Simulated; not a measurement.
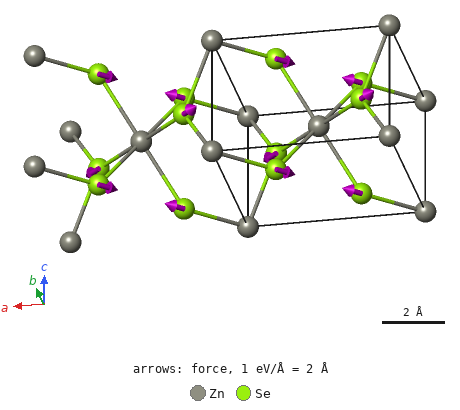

Starting geometry of solid ZnSe2 (a generated structure, set up in P4_2/mnm) with the computed forces as purple arrows. A ball-and-stick model of the cell of the calculation, repeated 2 × 1 × 1 with one cell outlined, seen from a free direction.

Level of theory: DFT PBE, scalar-relativistic, plane waves, PAW. (plane-wave cutoff 420 eV; k-point mesh 6 × 6 × 10; occupations gaussian; smearing width 0.1 eV; no spin polarisation; cell and atoms relaxed; force threshold 0.01 eV/Å; at most 80 steps)

### What follows when this structure is relaxed?

It isn't relaxed: the largest force vector, on Se atoms, is 0.38 eV/Å. The atoms end up moving mostly along the starting forces (cosine between the two patterns 1.00). Over 5 accepted moves (7 points after the start) the energy falls by 0.144 eV per cell of the calculation. Largest force component: 0.27 eV/Å at the start, 0.0004 eV/Å at the end. The pressure goes from 0.02 to −0.01 GPa. The line search rejected the trial step at point 3 of the run, counted from 0. At 1 point the geometry stayed and the basis and grid were re-selected for the new cell (energy shift of 0.7 meV per cell of the calculation at most each time). The largest moves relative to the cell, 0.13 Å, are those of Se atoms. Zn stays in place. The volume changes by +2.4 %, with a = b 5.884 → 6.044 Å (+2.7 %), c 3.974 → 3.857 Å (−3.0 %). Near-neighbour distances that change, for instance: Se–Zn 2.493 → 2.694 Å, Se–Zn 2.594 → 2.493 Å. The space group stays P4_2/mnm (No. 136). Cost: 4.5 min on 1 thread of Intel(R) Xeon(R) Processor @ 2.70GHz, with other jobs on the host, peak memory 0.64 GiB.
